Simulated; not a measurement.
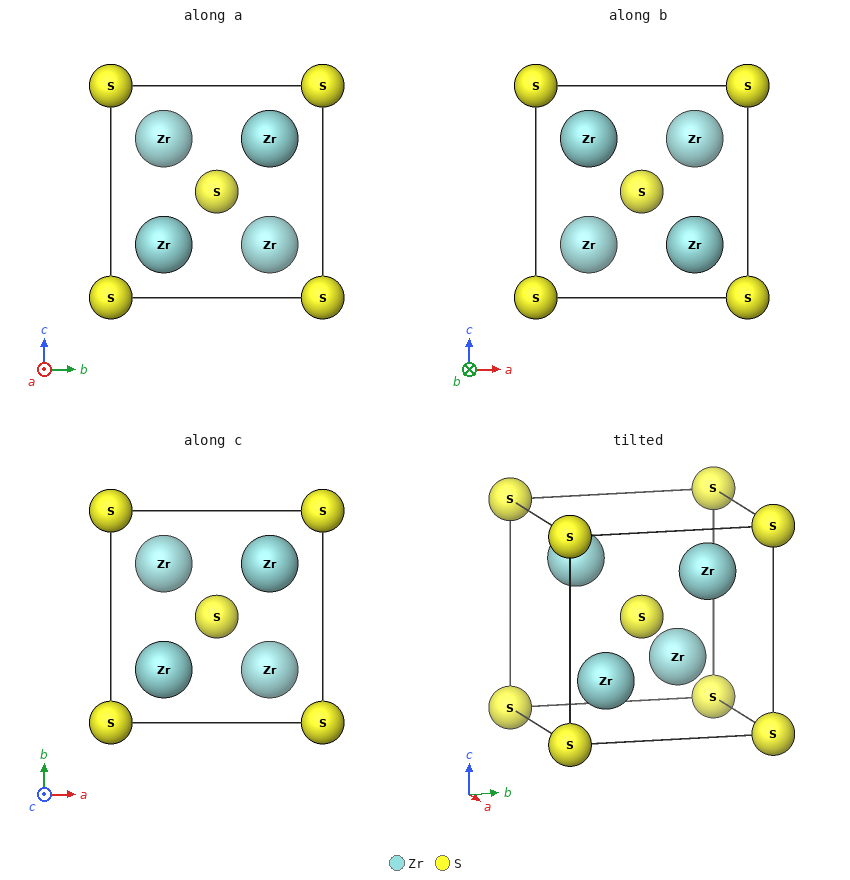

We look at a spheres-only model of the crystal along the a axis, along the b axis, along the c axis and slightly off an axis. The conventional unit cell is drawn as a box.

Lattice parameters: a = 5.473 Å, b = 5.473 Å, c = 5.473 Å, α = 90.00°, β = 90.00°, γ = 90.00°.

### From the views, write a table of Wyckoff sites.

Space group Pn-3m:1 (No. 224).
```csv
atom,site,x,y,z
Zr,4c,0.2500,0.2500,0.7500
S,2a,0.0000,0.0000,0.0000
```

Provenance: a structure type filled with these elements by a generator (whether the compound takes this form wasn't checked). Earlier steps of the study, as a rule a relaxation of our own, may have changed the cell and positions, so they can lie some per cent off the listed ones. An electronic-structure calculation with the program was run on it.

Timing: a run of the PBE single point behind this (6 atoms in its input) took 19 s of wall time on one thread of Arm Neoverse V2, with a peak memory of 0.45 GiB. The host was shared, so the time is rough. The program was a development build.
